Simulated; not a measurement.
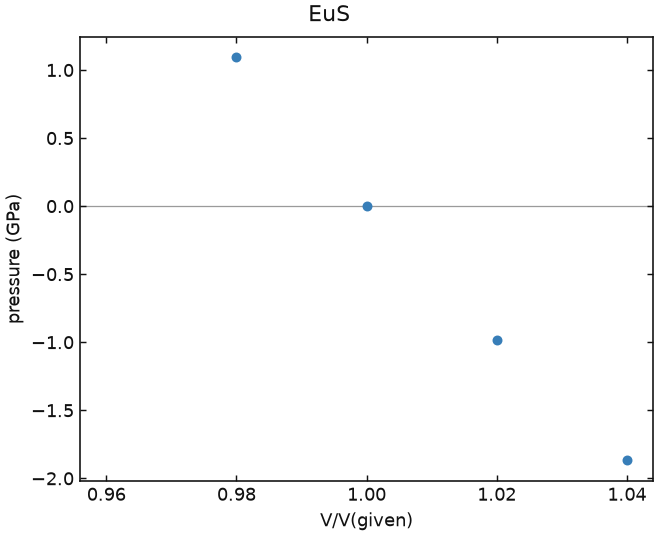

Plotted: pressure against V/V(given) for EuS, space group Fm-3m (No. 225) (cell built by us, not taken from a database).

Structure:
```cif
data_structure
_symmetry_space_group_name_H-M 'P 1'
_symmetry_Int_Tables_number 1
_cell_length_a 4.1355
_cell_length_b 4.1355
_cell_length_c 4.1355
_cell_angle_alpha 60.000
_cell_angle_beta 60.000
_cell_angle_gamma 60.000
_cell_volume 50.01
loop_
_atom_site_label
_atom_site_type_symbol
_atom_site_fract_x
_atom_site_fract_y
_atom_site_fract_z
_atom_site_occupancy
Eu1 Eu 0.00000 0.00000 0.00000 1
S1 S 0.50000 0.50000 0.50000 1
```

Method: periodic Kohn-Sham DFT of a crystal at fixed atoms, scaled to the stated factor times the given cell; pressure positive in compression. Level: PBE, collinear spin. The state reached is ferromagnetic.

method frozen-core PAW; relativity scalar; k mesh 10×10×10; occupations Fermi–Dirac; smearing width 0.08 eV; wave cutoff 420 eV; PAW set soft_2.

V(given) is 25.01 Å³/atom.

The point at V/V(given) 0.96 is left out of the plot. What does the calculation give there?

| V/V(given) | pressure (GPa) |
| --- | --- |
| 0.96 | 2.312 |

Caveats: no spin-orbit coupling on heavy atoms; open f shell, the state may not be the lowest.

Timing: 5 timed runs behind this (inputs of 2 atoms) needed 11 to 27 s of wall time each (median 12 s), on one thread (processor not recorded). Launch command: `dft run input.yaml --threads 1 --pin off --max-ram 3072MiB --backend cpu --events-out ev --progress --plain --runs-dir out`. The program was a development build.
